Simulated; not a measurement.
## What a change does: single-point calculation on MoS

System: MoS (Fm-3m, 2 atoms in the cell).
Method of run 1: DFT PBEsol+U, scalar-relativistic, plane waves, PAW, Ueff = 4 eV on Mo d, spin-polarised.

The structure was built on a prototype by a generator; it need not be a known phase. Text and figures count atoms from 1; the logs count them from 0 in places.

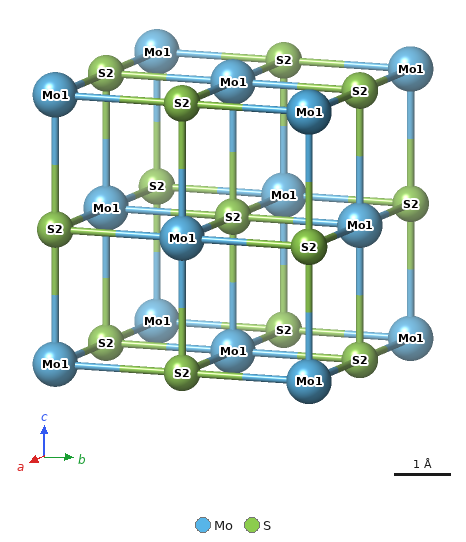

**Figure 1.** The structure as given in the input (ball-and-stick view of the cell 4 times as large as that of the calculation, set on its symmetry axes, seen slightly off an axis; atoms are numbered from 1 in the order of the input). An atom can appear more than once, as a periodic image. Near neighbours in the periodic cell (some may lie outside the picture): Mo has 6 S at 2.45 Å; S has 6 Mo at 2.45 Å.

## The input, run 1
```yaml
crystal:
  lattice:
    - [0.0, 2.4478204267, 2.4478204267]
    - [2.4478204267, 0.0, 2.4478204267]
    - [2.4478204267, 2.4478204267, 0.0]
  atoms:
    - { symbol: Mo, position: [0.0, 0.0, 0.0], spin: 3.5 }
    - { symbol: S, position: [0.5, 0.5, 0.5] }
basis:
  ecutwfc: 420
kpoints:
  mp_grid: { grid: [14, 14, 14] }
hamiltonian:
  xc: pbesol
  hubbard: { sites: [{ species: Mo, l: d, u_eff: 4.0 }] }
scf:
  occupations: { method: gaussian, width: 0.05 }
output:
  forces: true
  stress: true
  eigenvalues: true
  populations: true
magnetization:
  spin_polarized: true
```

Command:
```bash
dft run input.yaml --threads 1 --pin off --max-ram 2560MiB --backend cpu --events-out ev --progress --plain --runs-dir out
```

Hardware: 1 thread of Intel Xeon @ 2.70GHz, 189 GiB of memory available, shared host.

## Output, shortened to warnings, some set-up lines, iterations and results (run 1)
```
Basis set: ecut = 420 eV, 537 PW (Γ), exchange–correlation on 48×48×48 points (8 copies of the dense FFT grid, shifted against one another)
Symmetry: 48 space group operations
k-points: 104 of 2744
Initial density: superposition of atomic densities (chi_scale 0.1, normalization cell)
[...]
SCF iter   1: F=—  HF=-5778.003906 eV  |F-HF|=—  |Δ(HF+E_count)|=         —  Δρ=8.13e-2 (↑8.13e-2 ↓5.84e-2)  dr2=1.42e0  dr2_m=1.11e0  M=3.201 μB ∫|m|=3.212 μB  β_m=0.30  …
SCF iter   2: F=—  HF=-5778.118142 eV  |F-HF|=—  |Δ(HF+E_count)|=   1.14e-1  Δρ=5.66e-2 (↑5.66e-2 ↓4.30e-2)  dr2=6.33e-1  dr2_m=5.66e-1  M=3.156 μB ∫|m|=3.171 μB  β_m=0.30  …
SCF iter   3: F=—  HF=-5778.131407 eV  |F-HF|=—  |Δ(HF+E_count)|=   1.33e-2  Δρ=3.40e-2 (↑2.79e-2 ↓3.40e-2)  dr2=1.46e-2  dr2_m=2.53e-1  M=3.126 μB ∫|m|=3.152 μB  β_m=0.30  …
SCF iter   4: F=—  HF=-5778.236289 eV  |F-HF|=—  |Δ(HF+E_count)|=   1.05e-1  Δρ=2.45e-2 (↑2.45e-2 ↓2.32e-2)  dr2=8.21e-3  dr2_m=1.51e-1  M=3.072 μB ∫|m|=3.097 μB  β_m=0.30  …
SCF iter   5: F=—  HF=-5778.296763 eV  |F-HF|=—  |Δ(HF+E_count)|=   6.05e-2  Δρ=1.82e-2 (↑1.82e-2 ↓1.72e-2)  dr2=3.52e-4  dr2_m=8.39e-2  M=3.031 μB ∫|m|=3.055 μB  β_m=0.30  …
[... 16 lines ...]
SCF iter   3: F=—  HF=-5778.401911 eV  |F-HF|=—  |Δ(HF+E_count)|=   1.23e-1  Δρ=4.02e-4 (↑4.02e-4 ↓3.09e-4)  dr2=1.06e-4  dr2_m=1.19e-5  M=2.756 μB ∫|m|=2.760 μB  …
SCF iter   4: F=-5778.401985 eV  HF=-5778.401985 eV  |F-HF|=1.46e-8  |Δ(HF+E_count)|=   7.34e-5  Δρ=6.82e-6 (↑6.82e-6 ↓6.22e-6)  dr2=2.85e-8  dr2_m=1.96e-9  M=2.760 μB …
SCF iter   5: F=-5778.401985 eV  HF=-5778.401985 eV  |F-HF|=1.46e-8  |Δ(HF+E_count)|=  1.81e-10  Δρ=6.82e-6 (↑6.82e-6 ↓6.25e-6)  dr2=2.86e-8  dr2_m=1.99e-9  M=2.760 μB …
SCF iter   6: F=-5778.401985 eV  HF=-5778.401985 eV  |F-HF|=1.36e-9  |Δ(HF+E_count)|=  8.34e-10  Δρ=1.91e-6 (↑1.91e-6 ↓1.34e-6)  dr2=2.01e-9  dr2_m=1.26e-10  M=2.760 μB …
SCF 2 converged in 6 iterations: F = -5778.401985 eV  dr2 = 2.01e-9
an SCF from another whole filling of 1 corrected shell (1 electron), with 36 of the crystal's symmetry operations given up (288 k-points in place of 104), reached no lower state that the run goes on to. This is no proof of a minimum. Whole fillings of corrected shells: 1 of 1 tried, 0 with no close
SCF converged after 18 iterations
Magnetization: 2.7596 μB (11.3798 up, 8.6202 down)
Absolute magnetization: 2.7628 μB (∫|ρ↑−ρ↓|, with the PAW one-centre terms)
Spin contamination: 0.0280 ħ² per cell (⟨S²⟩ above its minimum at these occupations)
Per-site moments (μB) at R_I (Å): [(1.982818855193511, 1.00972592601375), (0.0659349528161074, 1.00972592601375)]
Free energy (F): -5778.401985 eV
Harris-Foulkes:  -5778.401985 eV  (|F-HF|=2.62e-9)
Internal energy: -5778.401494 eV  (E = F + TS)
E sigma→0 (E₀):  -5778.401739 eV
Entropy (-TS):   -0.000491 eV (-0.245 meV/atom)
Fermi energy:    17.519090 eV
--- Per-component energies (eV) ---
  E_band       = -61.806698
  E_kinetic    = 559.957907
  E_local      = -1025.371430  (includes V_loc(G=0)·N_el)
  E_nonlocal   = 177.381067
  E_hartree    = 351.760391
  E_xc         = -281.684730
  E_vxc        = -320.066969  (∫ρ·V_xc dr)
  E_hubbard    = 3.075039  (on-site DFT+U / exact-exchange correction)
  E_vhub       = -4.450410  (the Hubbard potential's part of the band-sum identity)
  E_paw        = -3730.226485  (= ΣΔE_a)
  E_vpaw       = -152.777763  (= ΣTr[D̂ρ^β])
  E_aug_tail   = 0.000044  (compensation charges beyond the density's cutoff)
  E_ewald      = -1833.564547
  E_core_change = 0.271249  (= ΣΔE_core)
  E_smearing   = -0.000491  (= −TS)
  E_closure    = -0.000000  (closes the sum)
  Σ components = -5778.401985   (vs F -5778.401985, Δ=0.00e0)
--- Forces (eV/Å), atoms counted from 1 ---
  atom   1  Mo    -0.00000000     0.00000000     0.00000000
  atom   2  S      0.00000000    -0.00000000    -0.00000000
  max |Σ_I F_I| component: 1.12e-30 eV/Å
--- Stress (GPa, compression-positive) ---
       24.161269       0.000000      -0.000000
        0.000000      24.161269       0.000000
       -0.000000      -0.000000      24.161269
  P = ⅓ Tr σ = 24.1613 GPa (241.613 kbar)
Occupation matrices written to [file]
--- Löwdin populations: 2 sites ---
  site symbol       q [e]    m [muB]
     0     Mo     13.7596     2.7029
     1      S      6.1029     0.0330
  spilling = 0.006874 (of n_electrons = 20.000000)
```

The input of run 2 differs as follows (lines with − go, lines with + come):
```diff
-    - { symbol: Mo, position: [0.0, 0.0, 0.0], spin: 3.5 }
+    - { symbol: Mo, position: [0.0, 0.0, 0.0] }
-  populations: true
-magnetization:
-  spin_polarized: true
```

What does this change do to the results?

With the same functional and potentials, run 2 lies 507.0 meV per atom higher. The pressure goes from 24.16 to 1.71 GPa. On the same kind of shared host run 2 took about 0.059 times as long.

## Output, shortened to warnings, some set-up lines, iterations and results (run 2)
```
Basis set: ecut = 420 eV, 537 PW (Γ), exchange–correlation on 48×48×48 points (8 copies of the dense FFT grid, shifted against one another)
Symmetry: 48 space group operations
k-points: 104 of 2744
Initial density: superposition of atomic densities (chi_scale 0.1, normalization cell, long waves kept (reshape's long-wave potential 0.00 eV rms))
[...]
SCF iter   1: F=—  HF=-5777.595378 eV  |F-HF|=—  |Δ(HF+E_count)|=         —  Δρ=6.01e-2  dr2=1.55e0  ethr=3.10e-3  ⟨swp⟩=5.3  Hψ=8145  notcnv=0
SCF iter   2: F=—  HF=-5777.295507 eV  |F-HF|=—  |Δ(HF+E_count)|=   3.00e-1  Δρ=2.31e-2  dr2=1.08e-1  ethr=3.10e-3  ⟨swp⟩=2.3  Hψ=3079  notcnv=0  defer=8
SCF iter   3: F=—  HF=-5777.354045 eV  |F-HF|=—  |Δ(HF+E_count)|=   5.85e-2  Δρ=9.75e-3  dr2=1.01e-2  ethr=5.40e-4  ⟨swp⟩=2.1  Hψ=2205  notcnv=0  defer=8
SCF iter   4: F=—  HF=-5777.385490 eV  |F-HF|=—  |Δ(HF+E_count)|=   3.14e-2  Δρ=3.02e-3  dr2=1.61e-3  ethr=5.03e-5  ⟨swp⟩=1.5  Hψ=2163  notcnv=0  defer=4
SCF iter   5: F=—  HF=-5777.387610 eV  |F-HF|=—  |Δ(HF+E_count)|=   2.12e-3  Δρ=1.54e-3  dr2=6.95e-4  ethr=8.06e-6  ⟨swp⟩=2.1  Hψ=2410  notcnv=0
SCF iter   6: F=—  HF=-5777.387870 eV  |F-HF|=—  |Δ(HF+E_count)|=   2.60e-4  Δρ=4.11e-4  dr2=5.44e-5  ethr=3.48e-6  ⟨swp⟩=2.2  Hψ=1904  notcnv=0
SCF iter   7: F=—  HF=-5777.387891 eV  |F-HF|=—  |Δ(HF+E_count)|=   2.08e-5  Δρ=2.62e-5  dr2=6.24e-8  ethr=5.00e-10  ⟨swp⟩=5.1  Hψ=8264  notcnv=0
SCF iter   8: F=-5777.387891 eV  HF=-5777.387891 eV  |F-HF|=1.28e-9  |Δ(HF+E_count)|=   3.12e-7  Δρ=1.97e-6  dr2=1.60e-9  ethr=3.12e-10  ⟨swp⟩=4.0  Hψ=4556  notcnv=0
SCF 1 converged in 8 iterations: F = -5777.387891 eV  dr2 = 1.60e-9
SCF converged after 8 iterations
Free energy (F): -5777.387891 eV
Harris-Foulkes:  -5777.387891 eV  (|F-HF|=1.28e-9)
Internal energy: -5777.384870 eV  (E = F + TS)
E sigma→0 (E₀):  -5777.386380 eV
Entropy (-TS):   -0.003022 eV (-1.511 meV/atom)
Fermi energy:    17.104953 eV
--- Per-component energies (eV) ---
  E_band       = -62.472676
  E_kinetic    = 555.711444
  E_local      = -1018.763062  (includes V_loc(G=0)·N_el)
  E_nonlocal   = 175.380098
  E_hartree    = 348.222890
  E_xc         = -280.201751
  E_vxc        = -318.165559  (∫ρ·V_xc dr)
  E_hubbard    = 4.667336  (on-site DFT+U / exact-exchange correction)
  E_vhub       = -1.657438  (the Hubbard potential's part of the band-sum identity)
  E_paw        = -3729.108570  (= ΣΔE_a)
  E_vpaw       = -151.422734  (= ΣTr[D̂ρ^β])
  E_aug_tail   = 0.000044  (compensation charges beyond the density's cutoff)
  E_ewald      = -1833.564547
  E_core_change = 0.271249  (= ΣΔE_core)
  E_smearing   = -0.003022  (= −TS)
  E_closure    = 0.000000  (closes the sum)
  Σ components = -5777.387891   (vs F -5777.387891, Δ=0.00e0)
--- Forces (eV/Å), atoms counted from 1 ---
  atom   1  Mo    -0.00000000     0.00000000     0.00000000
  atom   2  S      0.00000000    -0.00000000     0.00000000
  max |Σ_I F_I| component: 1.31e-30 eV/Å
--- Stress (GPa, compression-positive) ---
        1.714179      -0.000000      -0.000000
       -0.000000       1.714179       0.000000
        0.000000      -0.000000       1.714179
  P = ⅓ Tr σ = 1.7142 GPa (17.142 kbar)
Occupation matrices written to [file]
```

## The two runs side by side

| quantity | run 1 | run 2 |
| --- | --- | --- |
| outcome | converged | converged |
| free energy per atom (eV) | −2889.2010 | −2888.6939 |
| energy per atom, smearing taken to zero (eV) | −2889.2009 | −2888.6932 |
| gap on the mesh (eV) | 0.00 | 0.00 |
| net moment of the cell (μB) | 2.76 | – |
| absolute moment of the cell (μB) | 2.76 | – |
| pressure (GPa) | 24.16 | 1.71 |
| largest force (eV/Å) | 0.000 | 0.000 |
| irreducible k-points | 104 | 104 |
| plane waves at Γ | 537 | 537 |
| SCF iterations | – | 8 |
| wall time (shared host) | 75 s | 4.4 s |

For run 1: The electronic state found may not be the lowest one. The cell is under a pressure of 24 GPa at this level, so it is not at its volume of zero pressure.
